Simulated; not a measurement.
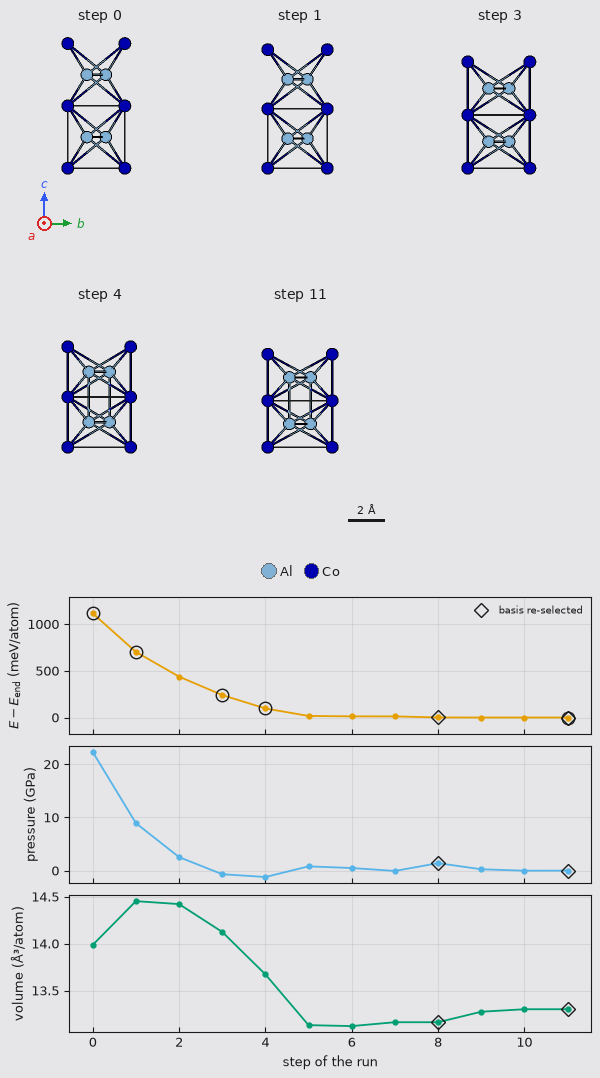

Frames of a relaxation of solid Al2Co (a generated structure, set up in P6/mmm) (coarse preliminary run), marked on the history of the run. Style: ball-and-stick. Shown: the cell of the calculation, repeated 1 × 1 × 2 with one cell outlined, along the a axis.

These are results of DFT PBE, scalar-relativistic, plane waves, PAW, not measurements. (plane-wave cutoff 420 eV; k-point mesh 6 × 6 × 6; occupations gaussian; smearing width 0.1 eV; collinear spin; cell and atoms relaxed; force threshold 0.04 eV/Å; at most 70 steps)

> Describe the path.

No atom moves by more than 0.005 Å relative to the cell. Cell: a = b 3.714 → 4.192 Å (+12.9 %), c 3.512 → 2.622 Å (−25.4 %). Volume −4.9 %. Some distances before and after: Al–Al 3.512 → 2.622 Å, Co–Co 3.512 → 2.622 Å, Al–Al 2.144 → 2.420 Å, Al–Co 2.772 → 2.753 Å. The space group stays P6/mmm (No. 191). The energy falls by 1115 meV per atom in 9 accepted moves (11 points after the start). All forces vanish by symmetry, so only the cell relaxes. Pressure: 22.30 GPa at the start and 0.01 GPa at the end. The SCF was repeated twice at an unchanged geometry on a basis and grid sized afresh for the cell, which shifted the energy by 11.3 meV per atom at most. The program noted that the starting moments weren't kept. The run may lie on a higher electronic state than the lowest, so the end point isn't shown to be the ground-state structure. Energy changes below include the shifts from bases selected anew. From step 0 to 1: volume +3.3 %, energy −413 meV per atom. From step 1 to 3: volume −2.3 %, energy −462 meV per atom. From step 3 to 4: volume −3.2 %, energy −143 meV per atom. From step 4 to 11: volume −2.7 %, energy −97.1 meV per atom.

Timing: the PBE cell relaxation behind this (3 atoms in its input) took 77 s on one thread of Arm Neoverse V2, with a peak memory of 0.37 GiB. The command was `dft run input.yaml --threads 1 --pin off --max-ram 2560MiB --backend cpu --events-out ev --progress --plain --runs-dir out`. The host was shared, and the program was a development build.
